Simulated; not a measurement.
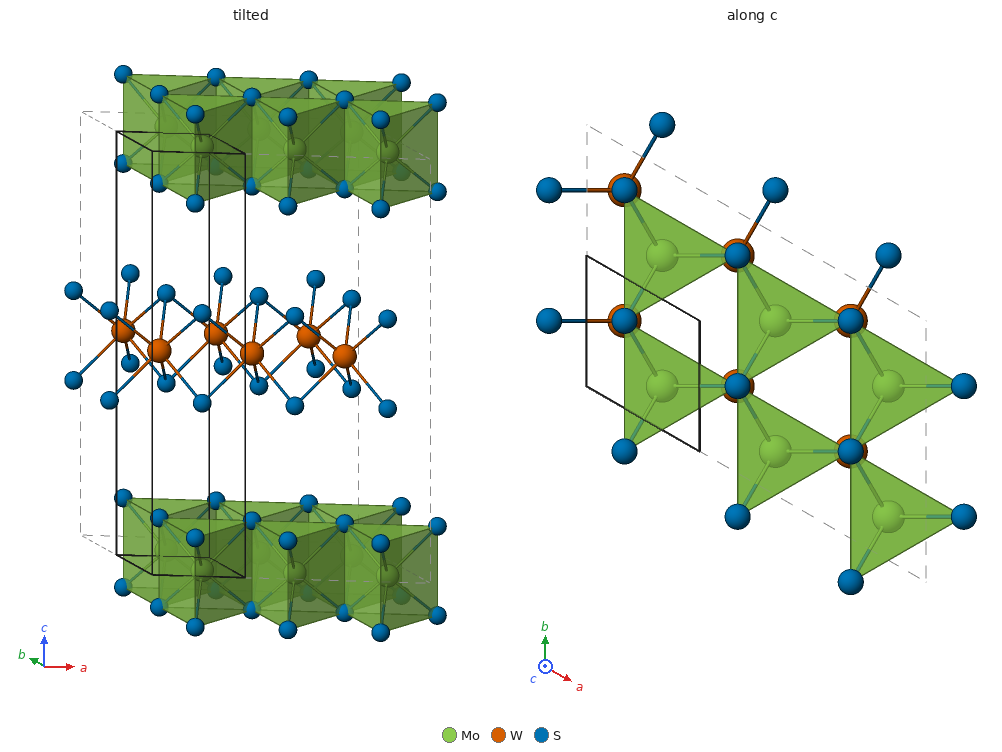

The image is a polyhedral drawing of a crystal, viewed slightly off an axis and along the c axis. Shown are 3×2×1 repeats of the conventional unit cell, one of them outlined in solid lines. A few atoms beyond the faces are included.

MoWS$_{4}$, space group P-6m2 (No. 187), a = 3.19 Å, b = 3.19 Å, c = 14.85 Å, α = 90.00°, β = 90.00°, γ = 120.00°.

Calculation details: unnamed code, DFT PBE, scalar-relativistic, plane waves, PAW; a basis cut at 420 eV, k-point mesh 12×12×2, no spin polarisation.

> What is the electronic character?

A semiconductor at this level, with a gap of 1.33 eV on the k-mesh (the true edges may lie between mesh points, so the gap can be somewhat smaller).

Origin of the cell: a structure type filled with these elements by a generator (whether the compound takes this form wasn't checked). The picture shows the end point of a geometry optimisation with DFT PBE, scalar-relativistic, plane waves, PAW.

Time and hardware: the PBE cell relaxation behind this (6 atoms in its input) needed 19 s of wall time on one thread of Intel Xeon 6975P-C (Granite Rapids), with a peak memory of 0.46 GiB. The host was shared, and the program was a development build.
